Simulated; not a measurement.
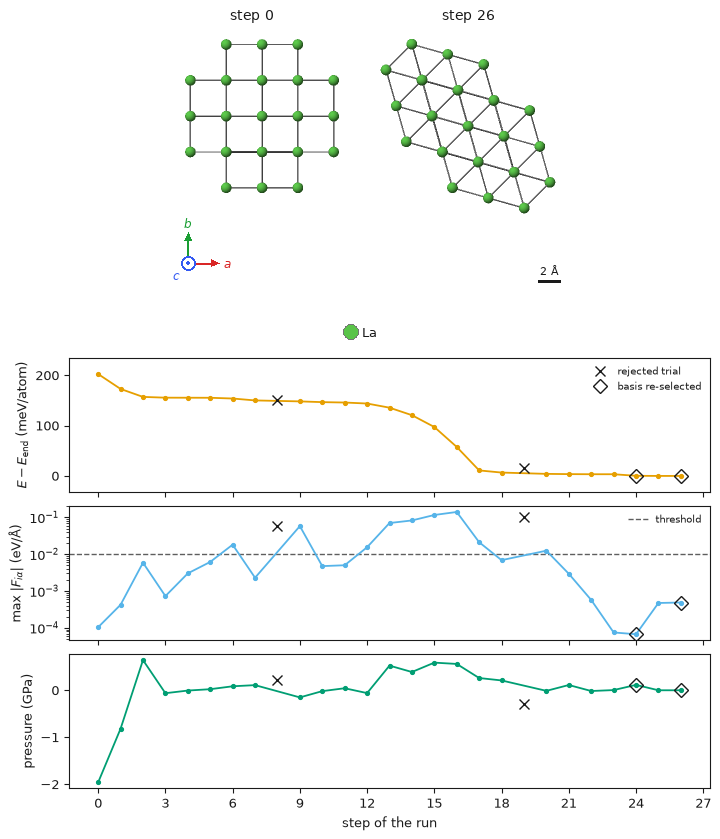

First and last geometry of a relaxation of a crystal of La (a generated structure, set up in I4_1/amd), with the history of the run. A ball-and-stick model of the conventional cell (2 times the calculation's cell), seen along the c axis. Lengths and directions refer to the drawn axes.

Phase: beta-Sn type.

Method: DFT, r2SCAN, plane waves (500 eV) with PAW, scalar-relativistic.

Input file:
```yaml
crystal:
  lattice:
    - [-3.3012070246, 3.3012070246, 1.8024590354]
    - [3.3012070246, -3.3012070246, 1.8024590354]
    - [3.3012070246, 3.3012070246, -1.8024590354]
  atoms:
    - { symbol: La, position: [0.0, 0.0, 0.0] }
    - { symbol: La, position: [0.75, 0.25, 0.5] }
hamiltonian:
  xc: r2scan
  pseudopotentials:
    kind: paw
    paw:
      La: "pseudopotentials/La.paw"
basis:
  ecutwfc: 500
  fft_grid_basis: typed
kpoints:
  mp_grid: { grid: [10, 10, 7], shift: [0, 0, 0] }
magnetization:
  spin_polarized: false
scf:
  occupations: { method: fermi_dirac, width: 0.1 }
relax:
  max_steps: 60
  f_tol: 0.01
  cell: {}
```

Launched with:
```bash
dft run input.yaml --threads 1 --pin off --max-ram 3584MiB --backend cpu --events-out ev --progress --plain --runs-dir out
```

Q: What do the curves and the structures tell?

A: It converged. After 22 accepted moves (26 points after the start) the energy has fallen by 203 meV per atom. The largest force component goes from 0.0001 to 0.00049 eV/Å. Pressure: −1.96 GPa at the start and 0.00 GPa at the end. The line search rejected the trial steps at points 8, 19 of the run, counted from 0. The SCF was repeated twice at an unchanged geometry on a basis and grid sized afresh for the cell, which shifted the energy by 3.1 meV per atom at most. The largest moves relative to the cell, 0.006 Å, are those of La1 and La2. La2 goes along [−1 1 0]. Cell: a = b 6.602 → 6.879 Å (+4.2 %), c 3.605 → 3.652 Å (+1.3 %), α 90.0° → 89.8°, β 90.0° → 89.8°, γ 90.0° → 121.6°. Volume −6.3 %. Some distances before and after: La1–La1 5.004 → 3.809 Å, La1–La1 (another image) 5.004 → 3.836 Å, La1–La2 3.422 → 3.572 Å, La1–La2 (another image) 3.422 → 3.546 Å. New near contacts form: La1–La1 (5.00 → 3.81 Å), La1–La1 (5.00 → 3.84 Å), La2–La2 (5.00 → 3.81 Å), La2–La2 (5.00 → 3.84 Å). Bond angles that change, for instance: La2–La1–La2 94.0° → 123.7°, La2–La1–La2 94.0° → 65.0°. The space group (tolerance 0.01 Å) goes from I4_1/amd (No. 141) to C2/c (No. 15). The run took 23 min on 1 thread of Intel(R) Xeon(R) Platinum 8259CL CPU @ 2.50GHz (Skylake/Cascade Lake), on a shared host, peak memory 1.1 GiB.

```json
{"step": "0", "E − E(0), meV/atom": "0.00", "largest force component, eV/Å": "0.0001", "pressure, GPa": "-1.96", "volume, Å³/atom": "39.286", "note": ""}
{"step": "1", "E − E(0), meV/atom": "-29.61", "largest force component, eV/Å": "0.0004", "pressure, GPa": "-0.82", "volume, Å³/atom": "36.985", "note": ""}
{"step": "2", "E − E(0), meV/atom": "-45.42", "largest force component, eV/Å": "0.0059", "pressure, GPa": "0.64", "volume, Å³/atom": "34.417", "note": ""}
{"step": "3", "E − E(0), meV/atom": "-46.96", "largest force component, eV/Å": "0.0007", "pressure, GPa": "-0.06", "volume, Å³/atom": "35.332", "note": ""}
{"step": "4", "E − E(0), meV/atom": "-47.06", "largest force component, eV/Å": "0.0030", "pressure, GPa": "0.00", "volume, Å³/atom": "35.236", "note": ""}
{"step": "5", "E − E(0), meV/atom": "-47.17", "largest force component, eV/Å": "0.0062", "pressure, GPa": "0.02", "volume, Å³/atom": "35.186", "note": ""}
{"step": "6", "E − E(0), meV/atom": "-48.65", "largest force component, eV/Å": "0.0182", "pressure, GPa": "0.09", "volume, Å³/atom": "35.111", "note": ""}
{"step": "7", "E − E(0), meV/atom": "-52.43", "largest force component, eV/Å": "0.0023", "pressure, GPa": "0.11", "volume, Å³/atom": "35.134", "note": ""}
{"step": "8", "E − E(0), meV/atom": "-51.25", "largest force component, eV/Å": "0.0595", "pressure, GPa": "0.22", "volume, Å³/atom": "35.255", "note": "rejected"}
{"step": "9", "E − E(0), meV/atom": "-54.36", "largest force component, eV/Å": "0.0582", "pressure, GPa": "-0.15", "volume, Å³/atom": "35.585", "note": ""}
{"step": "10", "E − E(0), meV/atom": "-55.84", "largest force component, eV/Å": "0.0048", "pressure, GPa": "-0.02", "volume, Å³/atom": "35.421", "note": ""}
{"step": "11", "E − E(0), meV/atom": "-56.62", "largest force component, eV/Å": "0.0050", "pressure, GPa": "0.04", "volume, Å³/atom": "35.348", "note": ""}
{"step": "12", "E − E(0), meV/atom": "-58.61", "largest force component, eV/Å": "0.0155", "pressure, GPa": "-0.06", "volume, Å³/atom": "35.878", "note": ""}
{"step": "13", "E − E(0), meV/atom": "-66.87", "largest force component, eV/Å": "0.0706", "pressure, GPa": "0.53", "volume, Å³/atom": "35.540", "note": ""}
{"step": "14", "E − E(0), meV/atom": "-81.78", "largest force component, eV/Å": "0.0829", "pressure, GPa": "0.39", "volume, Å³/atom": "36.126", "note": ""}
{"step": "15", "E − E(0), meV/atom": "-105.29", "largest force component, eV/Å": "0.1168", "pressure, GPa": "0.59", "volume, Å³/atom": "36.215", "note": ""}
{"step": "16", "E − E(0), meV/atom": "-144.93", "largest force component, eV/Å": "0.1410", "pressure, GPa": "0.56", "volume, Å³/atom": "36.414", "note": ""}
{"step": "17", "E − E(0), meV/atom": "-191.61", "largest force component, eV/Å": "0.0213", "pressure, GPa": "0.26", "volume, Å³/atom": "36.314", "note": ""}
{"step": "18", "E − E(0), meV/atom": "-195.87", "largest force component, eV/Å": "0.0069", "pressure, GPa": "0.21", "volume, Å³/atom": "36.153", "note": ""}
{"step": "19", "E − E(0), meV/atom": "-185.92", "largest force component, eV/Å": "0.1017", "pressure, GPa": "-0.30", "volume, Å³/atom": "37.381", "note": "rejected"}
{"step": "20", "E − E(0), meV/atom": "-198.48", "largest force component, eV/Å": "0.0125", "pressure, GPa": "-0.01", "volume, Å³/atom": "36.547", "note": ""}
{"step": "21", "E − E(0), meV/atom": "-198.98", "largest force component, eV/Å": "0.0029", "pressure, GPa": "0.11", "volume, Å³/atom": "36.458", "note": ""}
{"step": "22", "E − E(0), meV/atom": "-199.20", "largest force component, eV/Å": "0.0006", "pressure, GPa": "-0.01", "volume, Å³/atom": "36.652", "note": ""}
{"step": "23", "E − E(0), meV/atom": "-199.21", "largest force component, eV/Å": "0.0001", "pressure, GPa": "0.01", "volume, Å³/atom": "36.629", "note": ""}
{"step": "24", "E − E(0), meV/atom": "-202.30", "largest force component, eV/Å": "0.0001", "pressure, GPa": "0.12", "volume, Å³/atom": "36.629", "note": "same geometry, new basis"}
{"step": "25", "E − E(0), meV/atom": "-202.57", "largest force component, eV/Å": "0.0005", "pressure, GPa": "0.00", "volume, Å³/atom": "36.815", "note": ""}
{"step": "26", "E − E(0), meV/atom": "-202.60", "largest force component, eV/Å": "0.0005", "pressure, GPa": "0.00", "volume, Å³/atom": "36.815", "note": "same geometry, new basis"}
```
